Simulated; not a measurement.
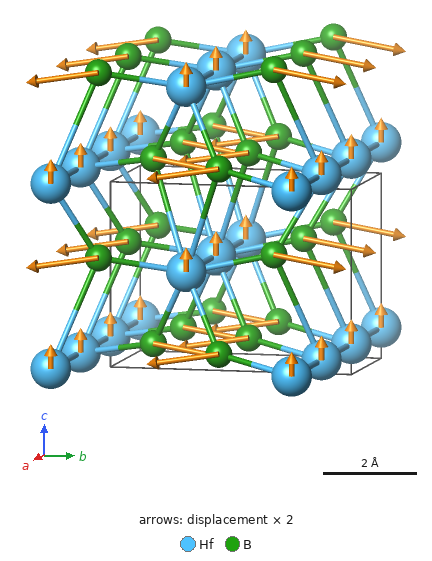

This is a relaxation of solid HfB2 (built on the random type) (coarse preliminary run). The starting structure is drawn; orange arrows show the displacements (the part carried along by the change of the cell is left out), magnified 2 times.

Style: ball-and-stick. Shown: the cell of the calculation, repeated 3 × 1 × 2 with one cell outlined, slightly off an axis.

Case: random cell with space group Pnn2 (No. 34).

These are results of DFT PBE, scalar-relativistic, plane waves, PAW, not measurements. Settings: plane-wave cutoff 420 eV; k-point mesh 6 × 4 × 4; occupations gaussian; smearing width 0.1 eV; no spin polarisation; cell and atoms relaxed; force threshold 0.04 eV/Å; at most 70 steps.

> Atoms of which element are displaced furthest, and by how much?

Boron: up to 0.82 Å, against 0.27 Å for hafnium.

> What happened in the run?

After 8 accepted moves (10 points after the start) the energy has fallen by 2024 meV per atom. Largest force component: 5.9 eV/Å at the start, 0.00011 eV/Å at the end. Pressure: 62.85 GPa at the start and 0.15 GPa at the end. At 2 points the geometry stayed and the basis and grid were re-selected for the new cell (energy shift of 12.8 meV per atom at most each time). The largest moves relative to the cell, 0.82 Å, are those of B atoms. By element the largest moves are B 0.82 Å, Hf 0.27 Å. Cell: a 2.767 → 3.112 Å (+12.5 %), b 5.386 → 4.862 Å (−9.7 %), c 4.060 → 4.859 Å (+19.7 %). Volume +21.5 %. Some distances before and after: B–Hf 3.672 → 2.552 Å, B–B 2.267 → 1.556 Å, B–Hf 1.953 → 2.553 Å, B–Hf 2.036 → 2.551 Å. New near contacts form: B–B (2.27 → 1.56 Å), B–Hf (3.67 → 2.55 Å). Bond angles that change, for instance: Hf–B–Hf 132.0° → 95.3°, Hf–B–Hf 120.6° → 144.5°, Hf–B–Hf 104.6° → 95.3°. The space group (tolerance 0.01 Å) goes from Pnn2 (No. 34) to I4/mmm (No. 139). The run took roughly 3 core-minutes on a shared host.

Limits of the set-up: the k-point mesh may be coarse for a cell with partly filled bands.
